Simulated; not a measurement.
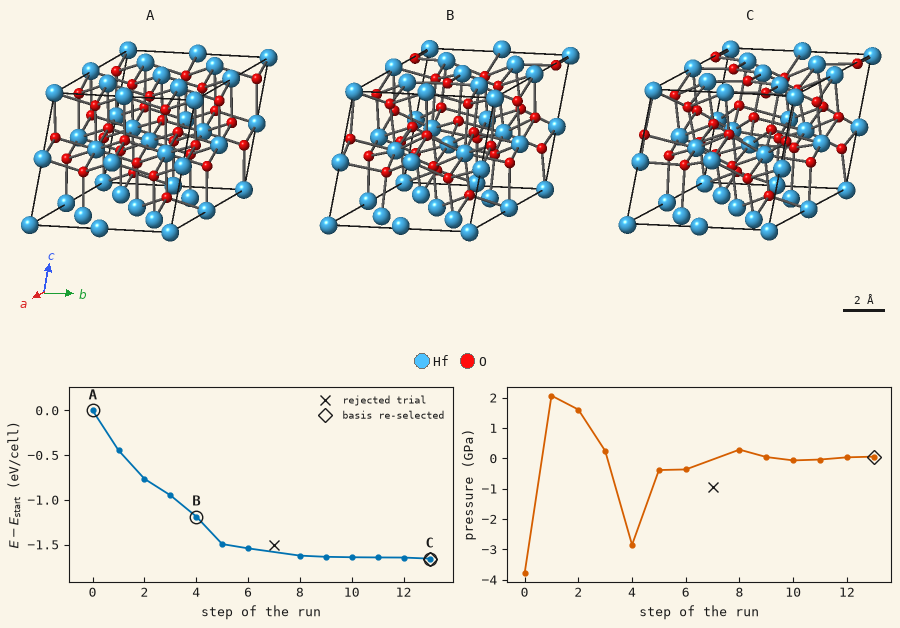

Frames of a relaxation of a crystal of Hf8O13 (a generated structure, set up in P1) (coarse preliminary run), marked on the history of the run. Style: ball-and-stick. Shown: the larger cell on standard axes (2 times the calculation's cell), slightly off an axis.

Case: 3 of 16 O atoms taken out at random.

All numbers below come from DFT PBE, scalar-relativistic, plane waves, PAW. (plane-wave cutoff 420 eV; k-point mesh 2 × 2 × 2; occupations gaussian; smearing width 0.1 eV; mesh shifted by (0.5, 0.5, 0.5); no spin polarisation; cell and atoms relaxed; force threshold 0.04 eV/Å; at most 50 steps)

**What happens along the run?**

The atom that moves furthest relative to the cell is an O atom (0.64 Å roughly along [1 0 3]). By element the largest moves are O 0.64 Å, Hf 0.28 Å. The drawn cell changes as follows: a 12.487 → 12.174 Å (−2.5 %), b 7.209 → 7.234 Å (+0.3 %), c 7.209 → 7.256 Å (+0.7 %), α 90.0° → 88.4°, β 125.3° → 124.0°, γ 90.0° → 92.6°; the volume changes by −0.1 %. Near-neighbour distances that change, for instance: Hf–O 2.240 → 3.188 Å, Hf–O 2.191 → 3.078 Å, Hf–O 2.156 → 2.720 Å, Hf–O 2.208 → 2.699 Å. Near contacts open, among them: Hf–O (2.19 → 3.08 Å), Hf–O (2.24 → 3.19 Å). Bond angles that change, for instance: O–Hf–O 179.1° → 155.3°, O–Hf–O 109.8° → 87.0°, O–Hf–O 108.9° → 86.4°. The space group stays P1 (No. 1). The energy falls by 1.657 eV per cell of the calculation in 11 accepted moves (13 points after the start). Largest force component: 0.93 eV/Å at the start, 0.023 eV/Å at the end. Pressure: −3.79 GPa at the start and 0.06 GPa at the end. The line search rejected the trial step at point 7 of the run, counted from 0. The SCF was repeated once at an unchanged geometry on a basis and grid sized afresh for the cell, which shifted the energy by 12.0 meV per cell of the calculation at most. Energy changes below include the shifts from bases selected anew. From step 0 to 4: an O atom moves most (0.58 Å), volume +0.6 %, energy −1.186 eV per cell of the calculation. From step 4 to 13: an O atom moves most (0.46 Å), volume −0.7 %, energy −0.470 eV per cell of the calculation.

```csv
step,"E − E(0), meV/atom","largest force component, eV/Å","pressure, GPa","volume, Å³/atom",note
0,0.00,0.9274,-3.79,12.616,
1,-21.25,0.6675,2.07,12.232,
2,-36.39,0.7426,1.61,12.290,
3,-45.15,1.0815,0.25,12.454,
4,-56.49,0.6635,-2.85,12.689,
5,-71.14,0.5228,-0.38,12.658,
6,-73.43,0.7678,-0.36,12.644,
7,-71.78,0.7778,-0.94,12.709,rejected
8,-77.29,0.1426,0.29,12.607,
9,-77.92,0.1416,0.04,12.605,
10,-78.15,0.1103,-0.07,12.613,
11,-78.26,0.0364,-0.04,12.611,
12,-78.32,0.0231,0.03,12.606,
13,-78.89,0.0225,0.06,12.606,"same geometry, new basis"
```

Run time: the PBE cell relaxation behind this (21 atoms in its input) took 2 min of wall time on 4 threads of Arm Neoverse V2, with a peak memory of 1.1 GiB. Launch command: `dft run input.yaml --threads 4 --pin off --max-ram 9216MiB --backend cpu --events-out ev --progress --plain --runs-dir out`. The host was shared with other jobs. The program was a development build.
